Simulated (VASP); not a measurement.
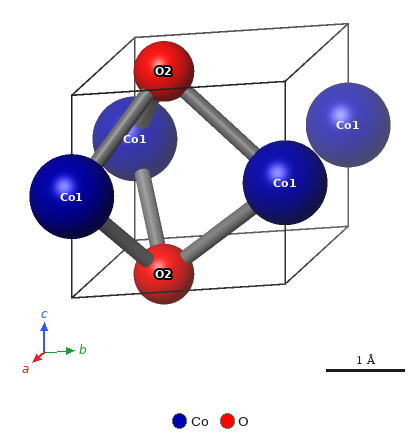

The input geometry of run A (ball-and-stick view of the cell of the calculation, seen slightly off an axis; atoms are numbered from 1 in the order of the input).

## CoO: a changed input and its effect

System: CoO (P-6m2, 2 atoms in the cell).
Method of run A: Kohn-Sham DFT of a periodic cell, PBE with TS, VASP PAW PBE potentials, recommended, spin-polarised (VASP 6.6.1).

The structure was built on a prototype by a generator; it need not be a known phase. 

**INCAR, run A**
```
SYSTEM = CoO
ALGO = Fast ; EDIFF = 1E-6
EDIFFG = -0.01 ; ENCUT = 600
GGA = PE ; IBRION = 2
ISIF = 3 ; ISMEAR = -1
ISPIN = 2 ; IVDW = 2
LASPH = .True. ; LCHARG = .False.
LMAXMIX = 4 ; LORBIT = 11
LREAL = .False. ; LWAVE = .False.
MAGMOM = 2 0 ; NELM = 120
NSW = 60 ; PREC = Accurate
SIGMA = 0.05
```

**KPOINTS, run A**
```
k-points
0
Gamma
  8 8 7
  0 0 0
```

**POSCAR, run A**
```
CoO
1.0
    2.8284500000      0.0000000000      0.0000000000
   -1.4142300000      2.4495100000      0.0000000000
    0.0000000000      0.0000000000      2.7217200000
Co O
1 1
Direct
    0.0000000000      0.0000000000      0.5000000000
    0.6666700000      0.3333300000      0.0000000000
```

Launched with:
```bash
cat potpaw_PBE.64/Co/POTCAR potpaw_PBE.64/O/POTCAR > POTCAR
mpirun -np 1 vasp_std > vasp.out
```

Hardware: 1 thread of AMD EPYC (Zen 3), 192 GiB of memory available, shared host.

**OSZICAR and lines of OUTCAR (run A)**
```
N       E                     dE             d eps       ncg     rms          rms(c)
DAV:   1     0.916751779493E+02    0.91675E+02   -0.82844E+03  4056   0.168E+03
DAV:   2    -0.800972987150E+01   -0.99685E+02   -0.88370E+02  4152   0.298E+02
DAV:   3    -0.155258796789E+02   -0.75161E+01   -0.71967E+01  4668   0.934E+01
DAV:   4    -0.156218268940E+02   -0.95947E-01   -0.95861E-01  4560   0.109E+01
DAV:   5    -0.156236819681E+02   -0.18551E-02   -0.18550E-02  4804   0.159E+00    0.171E+01
RMM:   6    -0.146627018783E+02    0.96098E+00   -0.15890E+01  4032   0.531E+01    0.250E+01
RMM:   7    -0.131879390731E+02    0.14748E+01   -0.44798E+00  4032   0.292E+01    0.881E+00
[...]
       N       E                     dE             d eps       ncg     rms          rms(c)
DAV:   1    -0.129343900216E+02   -0.21416E-02   -0.50598E-02  4136   0.241E+00    0.267E-01
RMM:   2    -0.129334290220E+02    0.96100E-03   -0.10346E-03  4054   0.468E-01    0.158E-01
RMM:   3    -0.129334713347E+02   -0.42313E-04   -0.49466E-04  4049   0.273E-01    0.176E-01
RMM:   4    -0.129333844708E+02    0.86864E-04   -0.98153E-05  4091   0.144E-01    0.434E-02
RMM:   5    -0.129333404837E+02    0.43987E-04   -0.25487E-05  4034   0.599E-02    0.315E-02
RMM:   6    -0.129333462600E+02   -0.57763E-05   -0.73549E-06  3908   0.332E-02    0.189E-02
RMM:   7    -0.129333433811E+02    0.28789E-05   -0.25093E-06  2875   0.198E-02    0.564E-03
RMM:   8    -0.129333431986E+02    0.18246E-06   -0.65036E-07  2377   0.122E-02
   9 F= -.13543770E+02 E0= -.13530577E+02  d E =-.953010E-03  mag=     2.9998
[... from OUTCAR:]
  energy without entropy =      -12.90695709  energy(sigma->0) =      -12.92015015
 E-fermi :   8.6024     XC(G=0): -12.7399     alpha+bet :-14.5745
  external pressure =        1.05 kB  Pullay stress =        0.00 kB
  free  energy   TOTEN  =       -13.5437704625 eV
  energy  without entropy=      -13.5173843578  energy(sigma->0) =      -13.53057741
```

The input of run B differs as follows (lines with − go, lines with + come):
```diff
-ISPIN = 2 ; IVDW = 2
+ISPIN = 2 ; IVDW = 202
```

Predict how the results change.

The total energies belong to different models, so their difference says nothing on which is more stable or more accurate. The volume per atom goes from 9.17 to 9.07 Å³. The SCF takes 75 iterations over all geometry steps against 81. On the same kind of shared host run B took about 1.5 times as long.

**OSZICAR and lines of OUTCAR (run B)**
```
N       E                     dE             d eps       ncg     rms          rms(c)
DAV:   1     0.916751779493E+02    0.91675E+02   -0.82844E+03  4056   0.168E+03
DAV:   2    -0.800972987150E+01   -0.99685E+02   -0.88370E+02  4152   0.298E+02
DAV:   3    -0.155258796789E+02   -0.75161E+01   -0.71967E+01  4668   0.934E+01
DAV:   4    -0.156218268940E+02   -0.95947E-01   -0.95861E-01  4560   0.109E+01
DAV:   5    -0.156236819681E+02   -0.18551E-02   -0.18550E-02  4804   0.159E+00    0.171E+01
RMM:   6    -0.146627018783E+02    0.96098E+00   -0.15890E+01  4032   0.531E+01    0.250E+01
RMM:   7    -0.131879390731E+02    0.14748E+01   -0.44798E+00  4032   0.292E+01    0.881E+00
[...]
RMM:   8    -0.129264052932E+02    0.14311E-06   -0.55881E-07  2384   0.113E-02
   7 F= -.13668962E+02 E0= -.13656015E+02  d E =-.147535E-02  mag=     2.9998
       N       E                     dE             d eps       ncg     rms          rms(c)
DAV:   1    -0.129261879456E+02    0.21749E-03   -0.48490E-03  4656   0.744E-01    0.821E-02
RMM:   2    -0.129260975801E+02    0.90365E-04   -0.92551E-05  4058   0.139E-01    0.477E-02
RMM:   3    -0.129261011611E+02   -0.35810E-05   -0.45668E-05  4036   0.826E-02    0.536E-02
RMM:   4    -0.129260927668E+02    0.83942E-05   -0.90772E-06  3924   0.437E-02    0.129E-02
RMM:   5    -0.129260887054E+02    0.40615E-05   -0.25164E-06  2945   0.191E-02    0.975E-03
RMM:   6    -0.129260892157E+02   -0.51035E-06   -0.72251E-07  2319   0.104E-02
   8 F= -.13669021E+02 E0= -.13656062E+02  d E =-.153497E-02  mag=     2.9998
[... from OUTCAR:]
  energy without entropy =      -12.90017078  energy(sigma->0) =      -12.91313000
 E-fermi :   8.7611     XC(G=0): -12.8041     alpha+bet :-14.7343
  external pressure =        0.43 kB  Pullay stress =        0.00 kB
  free  energy   TOTEN  =       -13.6690212202 eV
  energy  without entropy=      -13.6431027874  energy(sigma->0) =      -13.65606200
```

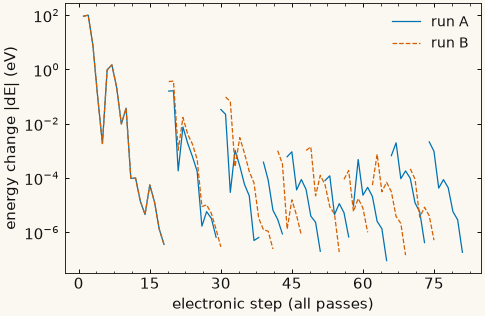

Convergence of the two runs: energy change |dE| against the electronic step. A break in a curve parts two SCF passes. Run A takes 81 steps in all, and run B takes 75.

**The two runs side by side**

| quantity | run A | run B |
| --- | --- | --- |
| outcome | converged | converged |
| free energy per atom (eV) | −6.7719 | −6.8345 |
| energy per atom, smearing taken to zero (eV) | −6.7653 | −6.8280 |
| gap on the mesh (eV) | 0.00 | 0.00 |
| net moment of the cell (μB) | 3.00 | 3.00 |
| pressure (GPa) | 0.10 | 0.04 |
| volume per atom (Å³) | 9.17 | 9.07 |
| largest force (eV/Å) | 0.000 | 0.000 |
| SCF iterations | 81 | 75 |
| irreducible k-points | 84 | 84 |

Of two timed runs behind this (inputs of 2 atoms), the shorter needed 5.8 min of wall time and the longer 8.8 min, on one MPI rank of AMD EPYC 7R43 (Zen 3). The machines were shared with other jobs.
